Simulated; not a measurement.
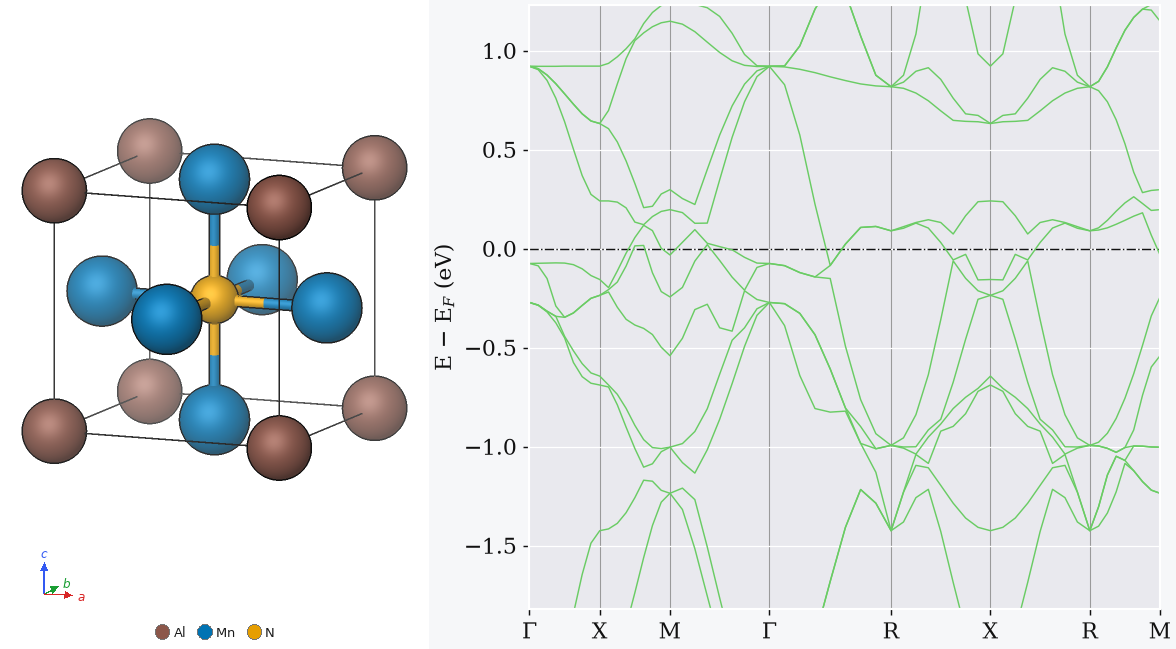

Band structure, beside the structure. Energies are counted from the Fermi level. The path runs straight from each named point to the next.

Structure: Mn3AlN, space group Pm-3m (No. 221), 5 atoms in the cell, a structure borrowed from another compound.

DFT with PBE, PAW plane waves, no spin polarisation, 9×9×9 k mesh, Fermi-Dirac smearing of 0.1 eV.

> Metal, semiconductor or insulator?

A metal: bands cross the Fermi level along this path.

The run has no spin polarisation, so a magnetic state may lie lower. The structure was built from a prototype or by substitution, so it need not be a known phase. The cell is at −29 GPa in this functional.

Cost: the run behind this (5 atoms in its input) took 51 s of wall time on one thread (processor not recorded). The program was a development build.
